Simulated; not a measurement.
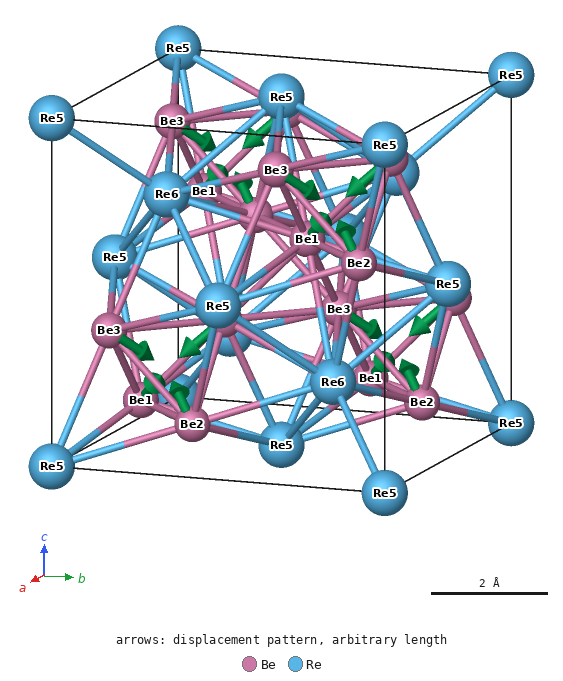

One vibrational mode of a crystal of Be$_{2}$Re (a generated structure) at the zone centre. The green arrows give the relative displacements of the atoms. The picture is a ball-and-stick view of the conventional cell (4 times the calculation's cell), seen slightly off an axis. Lengths and directions refer to the drawn axes.

These are results of an electronic-structure code, DFT PBE, scalar-relativistic, plane waves, PAW, not measurements. Set-up: plane-wave cutoff 420 eV; k-point mesh 10 × 10 × 10; occupations fermi dirac; smearing width 0.15 eV; no spin polarisation.

The frequencies depend somewhat on the k-mesh and the smearing.

Give the symmetry, activity and frequency of this mode.

Answer. This is the A₂u mode at 701 cm⁻¹, the highest optical level, silent by symmetry (neither infrared- nor Raman-active). The Re atoms stay at rest; atoms of one kind move against one another, with no net shift of their sublattice.

Time and hardware: the PBE phonon run behind this needed 99 s of wall time on one thread of Arm Neoverse V2, with a peak memory of 1.4 GiB. The host was shared, so the time is rough. The program was a development build.
